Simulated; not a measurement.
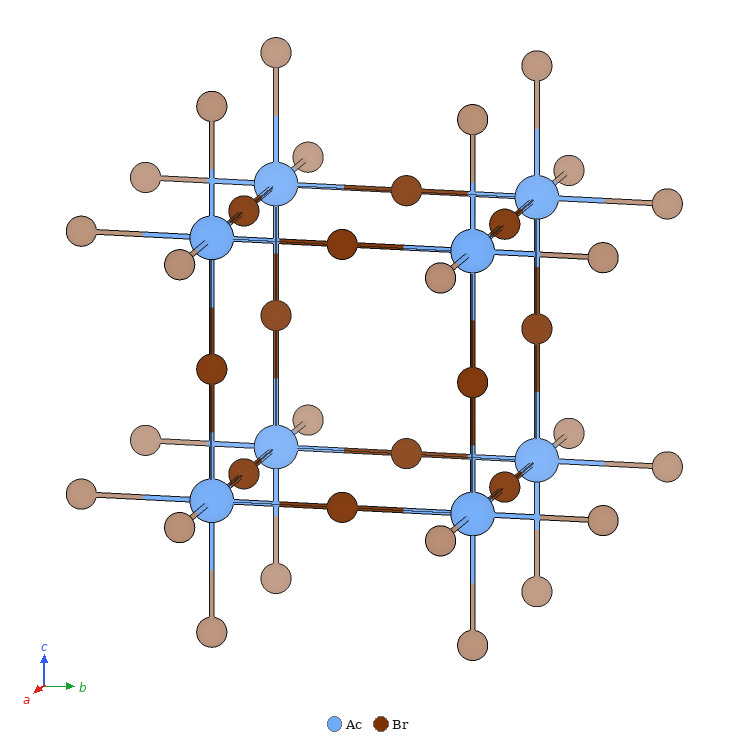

An orthographic ball-and-stick view of the structure, slightly off an axis. The box is the conventional unit cell; atoms on or close to its faces, edges and corners are drawn wherever they repeat. Atoms of adjacent cells appear where they bond to atoms in the box, in fainter colours.

AcBr3, ReO₃ type, space group Pm-3m (No. 221), a = 6.071 Å, b = 6.071 Å, c = 6.071 Å, α = 90.00°, β = 90.00°, γ = 90.00°. Its origin is a structure type filled with these elements by a generator (whether the compound takes this form wasn't checked). Earlier steps of the study may have refined or changed the cell and positions. It went into a calculation with the program.

This one geometry was computed with an electronic-structure code (DFT, plane waves, PAW) at five levels of theory: r2SCAN, PBE, PBEsol, LDA and PBE with spin-orbit coupling.

### Which level gives the highest pressure at this volume, and what does that say about its equilibrium volume?

Highest: r2SCAN (-0.1 GPa), PBE (0.0 GPa) and PBE with spin-orbit coupling (0.0 GPa), which points to the largest equilibrium volume. Lowest, with the smallest volume: LDA (-1.6 GPa). Levels within 0.5 GPa of each other can't be told apart.

### How does the band gap change with the level of theory?

LDA: a gap of 3.94 eV on the k-mesh; PBE with spin-orbit coupling: a gap of 3.97 eV on the k-mesh; PBEsol: a gap of 4.04 eV on the k-mesh; PBE: a gap of 4.14 eV on the k-mesh; r2SCAN: a gap of 4.69 eV on the k-mesh.

### Collect the results in a table.

| level | cutoff (eV) | k-mesh of the run's cell | gap (eV) | pressure (GPa) |
| --- | --- | --- | --- | --- |
| r2SCAN | 600 | 6×6×6 | 4.69 | -0.1 |
| PBE | 600 | 6×6×6 | 4.14 | 0.0 |
| PBEsol | 600 | 6×6×6 | 4.04 | -0.9 |
| LDA | 600 | 6×6×6 | 3.94 | -1.6 |
| PBE with spin-orbit coupling | 600 | 6×6×6 | 3.97 | 0.0 |

Gaps are taken on the k-mesh or band path of each run.

Wall time of the runs with 4 atoms in the input: LDA single point, 18 s; PBEsol single point, 19 s; r2SCAN single point, 36 s; PBE single point with spin-orbit coupling, 2 min; PBE elastic-constant run, 2.1 min. They ran on 2 threads (processor not recorded). The times give a sense of scale, and aren't a controlled comparison. The program was a development build.
